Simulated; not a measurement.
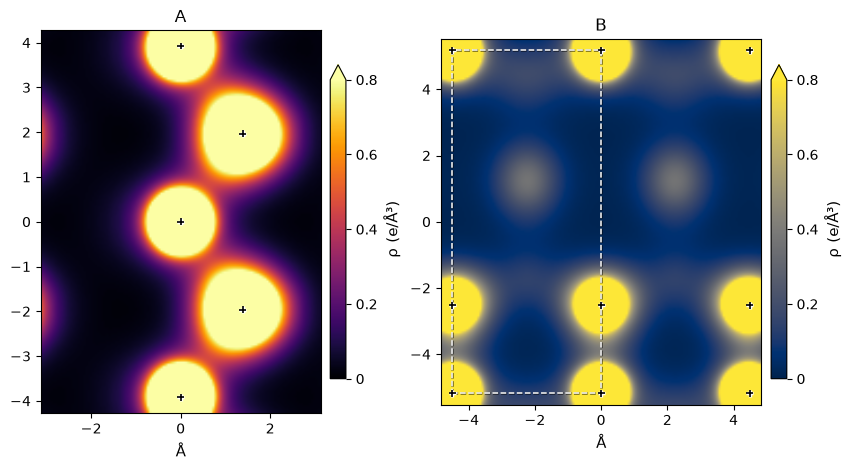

The valence electron density of 2 systems, each on a plane through atoms (crosses mark nuclei in the plane).

Method: DFT, r2SCAN, plane waves, PAW.

System 1: InAs, the (010) plane of the conventional cell. Space group R3m; started from the zincblende prototype, which need not be the ambient phase; changed on purpose from its base cell (epitaxial 111 strain +4.0%); computed pressure about −3 GPa in this cell.

```xyz
6
Lattice="3.1768 0.0000 -3.1768 -3.1768 3.1768 0.0000 5.9723 5.9723 5.9723" Properties=species:S:1:pos:R:3 pbc="T T T"
In    3.0305    3.0304   -0.1463
In    2.9033    6.0801    2.9034
In    5.9531    5.9531    5.9531
As    1.5123    1.5123    1.5123
As    4.5621    4.5620    1.3853
As    4.4349    7.6117    4.4350
```

System 2: ZnSe, the (101) plane of the conventional cell. Space group F-43m; started from the zincblende prototype, which need not be the ambient phase; changed on purpose from its base cell (hydrostatic strain -2.0%); computed pressure about 5 GPa in this cell.

Question: Match each panel to its system.

Answer: Panel A is system 2, ZnSe: the plane holds Zn and Se. Zn–Se (2.40 Å): ρ at the midpoint is about 0.51 e/Å³. Panel B is system 1, InAs: the plane holds In and As. In–As (2.65 Å): ρ at the midpoint is about 0.4 e/Å³.

Timing: of two timed runs behind this (r2SCAN single point; inputs of 2 atoms), the shorter took 2.7 s of wall time and the longer 6 s, on 2 threads of AMD EPYC 7R13 (Zen 3). Launch command: `dft run input.yaml --threads 2 --pin off --max-ram 20275MiB --backend cpu --events-out ev --progress --plain --runs-dir out`. The hosts were shared with other jobs. The program was a development build.
